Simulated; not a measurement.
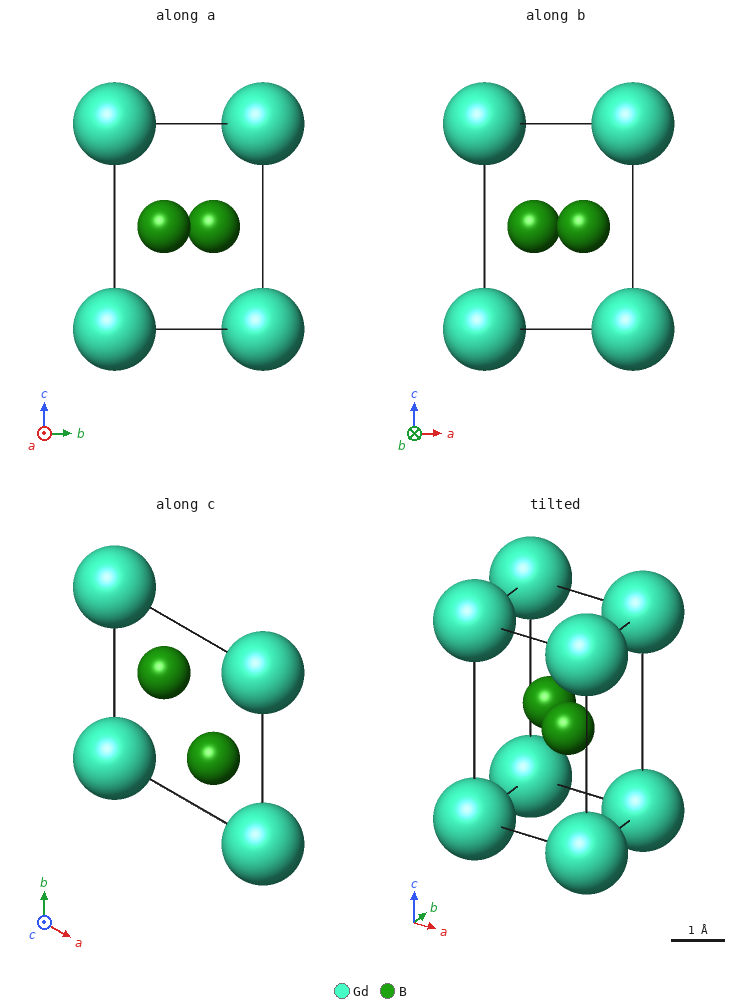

We look at a spheres-only model of the crystal along the a axis, along the b axis, along the c axis and slightly off an axis. The edges of the conventional unit cell are marked.

Lattice parameters: a = 3.295 Å, b = 3.295 Å, c = 3.951 Å, α = 90.00°, β = 90.00°, γ = 120.00°.

> Write down what is shown as a table of Wyckoff sites.

Space group P6/mmm (No. 191).
| atom | site | x | y | z |
| --- | --- | --- | --- | --- |
| Gd | 1a | 0.0000 | 0.0000 | 0.0000 |
| B | 2d | 0.3333 | 0.6667 | 0.5000 |

Starting structure: a structure type known for this compound. Earlier steps of the study may have refined or changed the cell and positions. It went into a calculation with the program.

The PBE single point behind this (6 atoms in its input) took 67 s of wall time on 2 threads of Intel Xeon Platinum 8259CL (Skylake/Cascade Lake), with a peak memory of 1.3 GiB. The host was shared, and the program was a development build.
